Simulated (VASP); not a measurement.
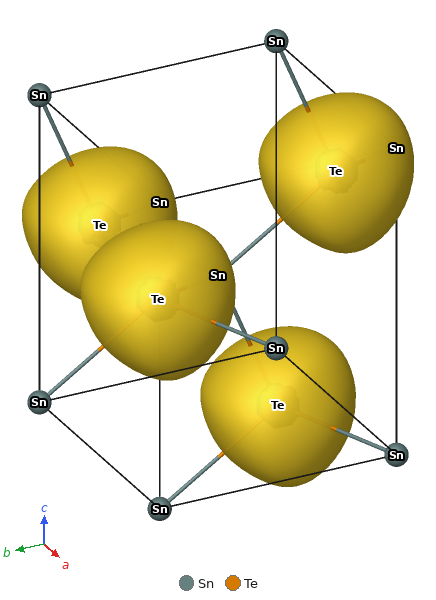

The picture shows: SnTe. Isosurface of the electron localisation function at 0.65 (yellow), seen at an oblique angle. Only the valence region is drawn (cores and ρ < 0.01 e/Å³ removed). Sticks mark near contacts.

Space group I-4m2; started from the zincblende prototype, which need not be the ambient phase; changed on purpose from its base cell (epitaxial xy strain +2.5%).

Level of theory: DFT, r2SCAN, plane waves, PAW (VASP 6.6.1).

```
CELL_PARAMETERS angstrom
3.67358 -3.67358 0.00000
3.67358 3.67358 0.00000
0.00000 0.00000 6.72601
ATOMIC_POSITIONS crystal
Sn 0.00000 0.00000 0.00000
Sn 0.50000 0.50000 0.50000
Te 0.00000 0.50000 0.25000
Te 0.50000 0.00000 0.75000
```

### Describe the localisation domains.

The surface consists of two regions wrapped around Te (the valence shell of each), counted in one cell of 4 atoms. Regions shared between cells count once. Along the contacts the grid gives the following. Sn–Te (3.09 Å): the ELF is about 0.55 at the midpoint and 0.35 at its lowest between the atoms.

Run time: the r2SCAN single point behind this (2 atoms in its input) took 3.2 min of wall time on one MPI rank of Intel Xeon Platinum 8488C. The command was `mpirun -np 1 vasp_std`. The host was shared with other jobs.
